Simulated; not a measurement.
Structure (in its standard cell), the input geometry of an electronic-structure calculation (not necessarily at equilibrium):

```cif
data_structure
_symmetry_space_group_name_H-M 'P 1'
_symmetry_Int_Tables_number 1
_cell_length_a 3.8503
_cell_length_b 3.8503
_cell_length_c 3.8503
_cell_angle_alpha 90.000
_cell_angle_beta 90.000
_cell_angle_gamma 90.000
_cell_volume 57.08
loop_
_atom_site_label
_atom_site_type_symbol
_atom_site_fract_x
_atom_site_fract_y
_atom_site_fract_z
_atom_site_occupancy
Th1 Th 0.00000 0.00000 0.00000 1
Te1 Te 0.50000 0.50000 0.50000 1
```

Question: Predict the [001] zone-axis pattern (300 kV, kinematic, B = 0.5 Å²).

Answer: The spots form a square net with both shortest vectors at d = 3.85 Å, 90.0° apart. They are 1 0 0 and 0 1 0. The pattern has symmetry 4mm. No reflection of this zone is absent.

Strongest reflections with d > 1.18 Å, one of each family (|F|² from tabulated Gaussian fits of the electron scattering factors, times a small damping for the curvature of the Ewald sphere):

| hkl | d (Å) | I (strongest = 100) |
| --- | --- | --- |
| 1 1 0 | 2.723 | 100 |
| 2 0 0 | 1.925 | 52 |
| 2 2 0 | 1.361 | 23 |
| 3 1 0 | 1.218 | 17 |
| 1 0 0 | 3.850 | 7 |
| 2 1 0 | 1.722 | 1 |

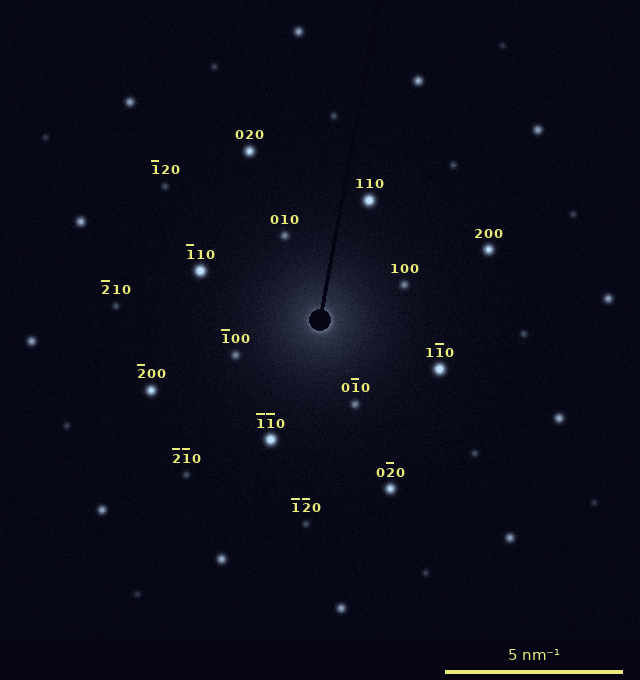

Calculated pattern, seen from the source side with [001] pointing towards the source.

Run time: a run of the PBE single point behind this (2 atoms in its input) took 7.9 s of wall time on 2 threads (processor not recorded). Command: `dft run input.yaml --threads 2 --pin off --max-ram 2662MiB --backend cpu --events-out ev --progress --plain --runs-dir out`. The program was a development build.
